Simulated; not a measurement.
## Band-structure calculation of K2Se

The run: band-structure calculation of K2Se (Fm-3m, 3 atoms in the cell). Method and program: DFT, PBE, plane waves, PAW, no spin polarisation.

The structure was built on a prototype by a generator. The geometry comes from this level: r2SCAN.

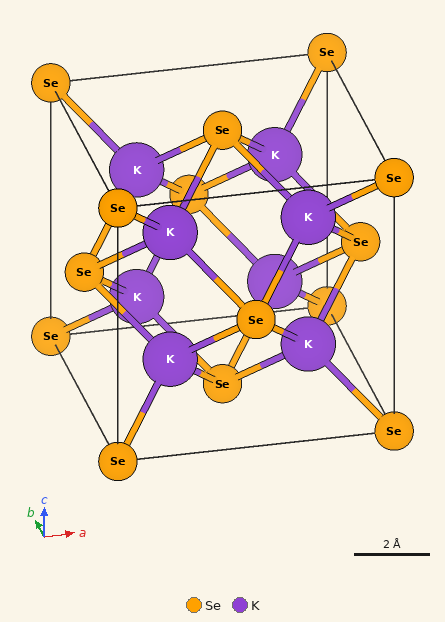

Figure 1. The structure (ball-and-stick view of the cell 4 times as large as that of the calculation, set on its symmetry axes, seen at an oblique angle). An atom can appear more than once, as a periodic image. Near neighbours in the periodic cell (some may lie outside the picture): Se has 8 K at 3.33 Å; K has 4 Se at 3.33 Å.

### Summary

| quantity | value |
| --- | --- |
| outcome | converged |
| space group (tolerance 0.01 Å) | Fm-3m (225) |
| electrons treated | 34 |
| free energy | −8547.9711 eV |
| Fermi energy | 3.925 eV |
| gap on the k-point mesh | 2.15 eV |
| pressure | 0.43 GPa |
| largest force (length of the vector) | under 0.001 eV/Å |
| hardware | 2 threads of Arm Neoverse V1, 24 GiB of memory available, shared host |
| wall time | 2.9 s (CPU time 5.5 s) |
| peak memory | 0.37 GiB |

### Input file
```yaml
crystal:
  lattice:
    - [0.0, 3.8404984988, 3.8404984988]
    - [3.8404984988, 0.0, 3.8404984988]
    - [3.8404984988, 3.8404984988, 0.0]
  atoms:
    - { symbol: Se, position: [0.0, 0.0, 0.0] }
    - { symbol: K, position: [0.25, 0.25, 0.25] }
    - { symbol: K, position: [0.75, 0.75, 0.75] }
kpoints:
  mp_grid: { grid: [6, 6, 6] }
  band_path:
    path:
      - [[0.0, 0.0, 0.0], [0.5, -3.87659054237e-35, 0.5], [0.625, 0.25, 0.625]]
      - [[0.375, 0.375, 0.75], [0.0, 0.0, 0.0], [0.5, 0.5, 0.5], [0.5, 0.25, 0.75], [0.5, -3.87659054237e-35, 0.5]]
    npoints: 10
hamiltonian:
  xc: pbe
scf:
  occupations: { method: fermi_dirac, width: 0.02 }
  n_extra_bands: 4
output:
  forces: true
  stress: true
  eigenvalues: true
  write_density: true
  write_potential: true
  elf: true
  volumetric_format: npy
```

Command:
```bash
dft run input.yaml --threads 2 --pin off --max-ram 2211MiB --backend cpu --events-out ev --progress --plain --runs-dir out
```

### Log
```
scf.n_extra_bands = 4 over 17 filled bands (N_el = 34.0): the run solves 21 bands
Engine: dft, aarch64-unknown-linux-gnu
Pseudopotentials: kind: paw
Pseudopotential: Se, paw, valence charge 16, recommended cutoff 420 eV (normal), Se.paw
Pseudopotential: K, paw, valence charge 9, recommended cutoff 420 eV (normal), K.paw
Functional definition: PBE
  parameter kappa = 0.804
  parameter beta = 0.06672455060314922
  exchange = pbe_x(kappa = kappa, mu = beta*pi^2/3)
  correlation = pbe_c(beta = beta)
Crystal: 3 atoms, lattice volume = 113.290 Å³
Basis set: ecut = 420 eV, 2229 PW (Γ), exchange–correlation on 80×80×80 points (8 copies of the dense FFT grid, shifted against one another)
Bands: 21, of which v1, the nominal top of the filled ones, is band 17 counted from 1 (16 counted from 0)
Symmetry: 48 space group operations
Space group: Fm-3m (ITA 225), of the structure as read, at distance tolerance 4.8e-5 Å
k-points: 16 of 216
Non-local potential: Se, projectors of the file, l = 0: 2, l = 1: 2, l = 2: 3, l = 3: 1
Non-local potential: K, projectors of the file, l = 0: 3, l = 1: 2, l = 2: 2
PAW form: soft (Blöchl's): semilocal exchange-correlation on the pseudo side does not see the compensation charge
PAW one-centre angular grid: Se, 590 points (default); XC on 64 Gauss nodes
PAW one-centre angular grid: K, 110 points (default); XC on 64 Gauss nodes
Initial density: superposition of atomic densities (neutral atoms: chi_scale 0, normalization atom), corrected by the library's trained network
Initial wavefunctions: pseudopotential atomic-orbital guess
Functional: x = pbe(κ = 0.804, μ = 0.2195149727645171), c = pbe(β = 0.06672455060314922)
SCF iter   1: F=—  HF=-8547.972296 eV  |F-HF|=—  |Δ(HF+E_count)|=         —  Δρ=5.08e-4  dr2=4.01e-4  ethr=1.77e-3  ⟨swp⟩=6.6  Hψ=1688  notcnv=0
preconditioner: auto → none  [insulator: Δε(μ)=2.166 eV  Ē_g=13.919 eV  σ=0.020 eV  W_gap=1.00  n_scr=14 (ndim 8)  ℏωp=15.6 eV  f_vac=0.194  D(μ)=0.00/eV (n_scr^D=0)  ε∞_Penn≈2.3]
SCF iter   2: F=—  HF=-8547.971109 eV  |F-HF|=—  |Δ(HF+E_count)|=   1.19e-3  Δρ=2.59e-4  dr2=1.34e-4  ethr=1.18e-6  ⟨swp⟩=2.1  Hψ=718  notcnv=0
SCF iter   3: F=—  HF=-8547.971094 eV  |F-HF|=—  |Δ(HF+E_count)|=   1.53e-5  Δρ=1.05e-4  dr2=1.15e-5  ethr=3.95e-7  ⟨swp⟩=2.1  Hψ=423  notcnv=0
SCF iter   4: F=—  HF=-8547.971133 eV  |F-HF|=—  |Δ(HF+E_count)|=   3.88e-5  Δρ=5.00e-5  dr2=2.49e-6  ethr=3.37e-8  ⟨swp⟩=2.0  Hψ=561  notcnv=0
SCF iter   5: F=—  HF=-8547.971133 eV  |F-HF|=—  |Δ(HF+E_count)|=   3.79e-7  Δρ=2.43e-5  dr2=6.27e-7  ethr=7.32e-9  ⟨swp⟩=2.0  Hψ=597  notcnv=0
SCF iter   6: F=-8547.971132 eV  HF=-8547.971132 eV  |F-HF|=1.24e-8  |Δ(HF+E_count)|=   9.24e-8  Δρ=1.20e-6  dr2=2.85e-9  ethr=2.94e-10  ⟨swp⟩=6.0  Hψ=2058  notcnv=0
SCF 1 converged in 6 iterations: F = -8547.971132 eV  dr2 = 2.85e-9
  greatest PAW one-centre occupation: 1.000 electrons in one spin orbital (limit 2), on the Se atom at site 0 (counted from 0), in its partial waves of l = 2
```

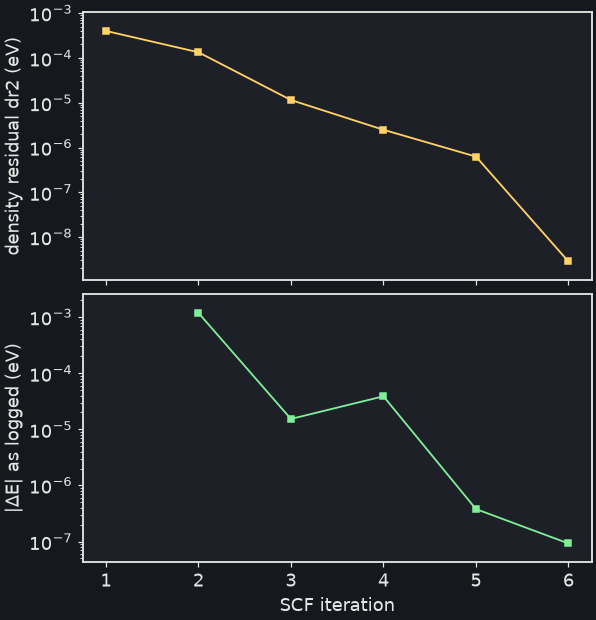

Figure 2. Convergence of the self-consistent field: density residual dr2 and size of the energy change against the SCF iteration. The residual falls at every step.

```
NSCF: frozen V_eff on 62 k-points
SCF converged after 6 iterations
Free energy (F): -8547.971132 eV
Harris-Foulkes:  -8547.971132 eV  (|F-HF|=1.24e-8)
Internal energy: -8547.971132 eV  (E = F + TS)
E sigma→0 (E₀):  -8547.971132 eV
Fermi energy:    3.924595 eV
--- Per-component energies (eV) ---
  E_band       = -645.539378
  E_kinetic    = 627.977866
  E_local      = -4284.934721  (includes V_loc(G=0)·N_el)
  E_nonlocal   = -570.574667
  E_hartree    = 1925.052840
  E_xc         = -375.646627
  E_vxc        = -429.411043  (∫ρ·V_xc dr)
  E_paw        = -3474.973671  (= ΣΔE_a)
  E_vpaw       = 161.296949  (= ΣTr[D̂ρ^β])
  E_aug_tail   = -0.000588  (compensation charges beyond the density's cutoff)
  E_ewald      = -2394.871565
  E_smearing   = -0.000000  (= −TS)
  E_closure    = -0.000000  (closes the sum)
  Σ components = -8547.971132   (vs F -8547.971132, Δ=0.00e0)
--- Forces (eV/Å), atoms counted from 1 ---
  atom   1  Se    -0.00000000    -0.00000000     0.00000000
  atom   2  K      0.00000000     0.00000000     0.00000000
  atom   3  K      0.00000000    -0.00000000    -0.00000000
  max |Σ_I F_I| component: 3.24e-17 eV/Å
--- Stress (GPa, compression-positive) ---
        0.426952       0.000000       0.000000
        0.000000       0.426952      -0.000000
        0.000000      -0.000000       0.426952
  P = ⅓ Tr σ = 0.4270 GPa (4.270 kbar)
--- Band table (eV; the first three rows and the last of 16) ---
  k-point 0: bands = ["-42.0263", "-42.0263", "-42.0263", "-42.0247", "-42.0247", "-26.5349", "-26.4809", "-10.1105", "-10.1105", "-10.1105", "-9.9336", "-9.9336", "-9.9336", "-7.2119", "2.6748", "2.6748", "2.6748", "4.9566", "8.1300", "8.1300", "10.1283"]
  k-point 1: bands = ["-42.0263", "-42.0263", "-42.0263", "-42.0247", "-42.0247", "-26.5312", "-26.4844", "-10.1060", "-10.1000", "-10.1000", "-9.9660", "-9.9468", "-9.9468", "-7.1696", "2.4667", "2.7000", "2.7000", "5.5133", "8.1447", "8.1447", "9.5216"]
  k-point 2: bands = ["-42.0263", "-42.0263", "-42.0263", "-42.0247", "-42.0247", "-26.5210", "-26.4940", "-10.1028", "-10.0705", "-10.0705", "-10.0216", "-9.9817", "-9.9817", "-7.0894", "2.2250", "2.7505", "2.7505", "6.5293", "8.2461", "8.2461", "8.4268"]
  k-point 15: bands = ["-42.0263", "-42.0263", "-42.0263", "-42.0247", "-42.0247", "-26.5115", "-26.5026", "-10.2563", "-10.1688", "-10.0947", "-9.9701", "-9.9006", "-9.8891", "-7.0104", "2.2290", "2.6049", "2.7929", "6.3574", "8.0313", "8.7150", "9.3092"]
```

### File v_z.tsv
```
# z_ang	v_es[eV]	v_tot[eV]
# format = dft-planar-average/11
# xc	pbe
# density_cutoff_ev	1680
# datasets	Se=:simpson_from_first_knot:soft	K=:simpson_from_first_knot:soft
# lattice	0.000000000	3.840498499	3.840498499
# lattice	3.840498499	0.000000000	3.840498499
# lattice	3.840498499	3.840498499	0.000000000
# sites	3
# site	34	0.000000000	0.000000000	0.000000000
# site	19	1.920249249	1.920249249	1.920249249
# site	19	5.760747748	5.760747748	5.760747748
0.000000	3.111519e0	-5.282987e0
0.135782	3.066386e0	-5.326424e0
0.271564	2.911579e0	-5.491377e0
0.407346	2.631078e0	-5.787789e0
0.543129	2.261658e0	-6.165529e0
0.678911	1.899799e0	-6.540058e0
0.814693	1.664786e0	-6.769667e0
0.950475	1.622628e0	-6.769544e0
1.086257	1.728344e0	-6.579776e0
1.222039	1.870243e0	-6.285754e0
1.357821	2.001431e0	-5.943361e0
1.493603	2.174454e0	-5.498730e0
1.629386	2.433434e0	-4.887419e0
1.765168	2.788149e0	-4.135765e0
1.900950	3.231881e0	-3.244155e0
2.036732	3.733060e0	-2.246450e0
2.172514	4.234806e0	-1.292067e0
2.308296	4.666120e0	-4.239428e-1
2.444078	4.970576e0	3.126628e-1
2.579860	5.132565e0	7.159761e-1
2.715643	5.178932e0	8.058757e-1
2.851425	5.132565e0	7.159761e-1
2.987207	4.970576e0	3.126628e-1
3.122989	4.666120e0	-4.239428e-1
3.258771	4.234806e0	-1.292067e0
3.394553	3.733060e0	-2.246450e0
3.530335	3.231881e0	-3.244155e0
3.666117	2.788149e0	-4.135765e0
3.801900	2.433434e0	-4.887419e0
3.937682	2.174454e0	-5.498730e0
4.073464	2.001431e0	-5.943361e0
4.209246	1.870243e0	-6.285754e0
4.345028	1.728344e0	-6.579776e0
4.480810	1.622628e0	-6.769544e0
4.616592	1.664786e0	-6.769667e0
4.752374	1.899799e0	-6.540058e0
4.888157	2.261658e0	-6.165529e0
5.023939	2.631078e0	-5.787789e0
5.159721	2.911579e0	-5.491377e0
5.295503	3.066386e0	-5.326424e0
```

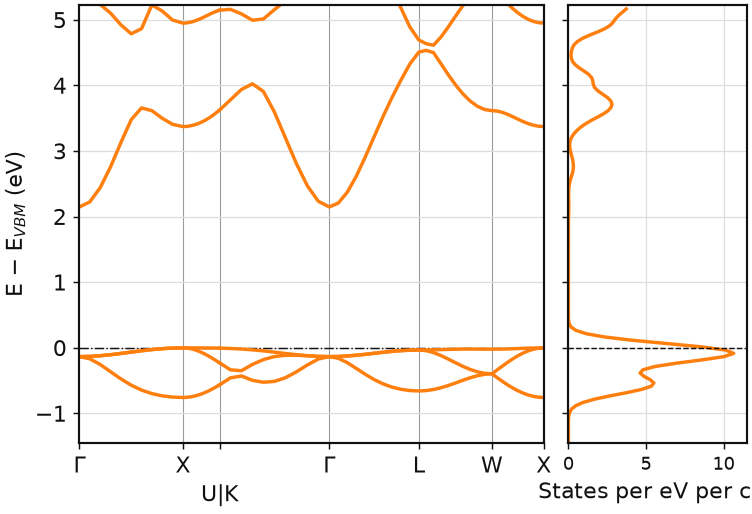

Figure 3. Band structure along Γ–X–U|K–Γ–L–W–X and density of states (the curve is built from the levels of the k mesh with Gaussians 0.3 eV wide, which also blur the band edges), with energies from the valence-band top. There is a gap of 2.15 eV on this path, indirect, from X to Γ.

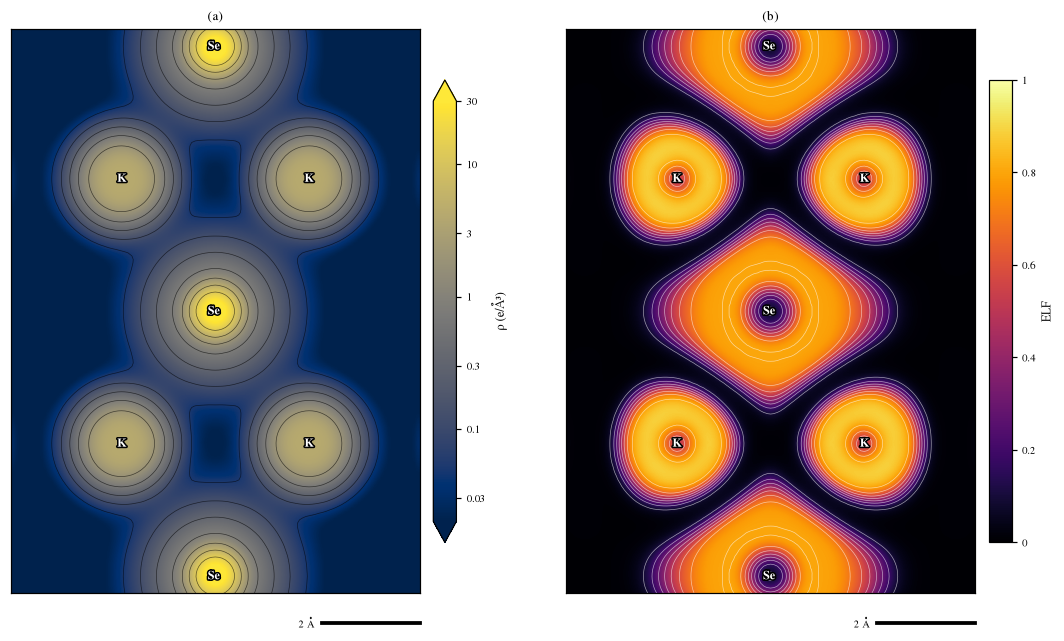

Figure 4. (a) valence charge density (pseudo); (b) ELF on the (101) plane of the conventional cell. K–Se (3.33 Å): the density is about 0.1 e/Å³ at the midpoint, with its minimum of 0.09 e/Å³ about 1.5 Å from K; the ELF peaks at about 0.80 in the valence shell of Se, 0.9 Å from its nucleus, and drops to about 0.05 between the two atoms, which marks two separate closed shells. Away from the nuclei the density in this plane falls to 0.002 e/Å³ at its lowest. The strong features right at K lie inside the PAW spheres (semicore, d or f shells) and say nothing about bonding. In a PAW calculation such maps are meaningful between the atoms, not at the nuclei.
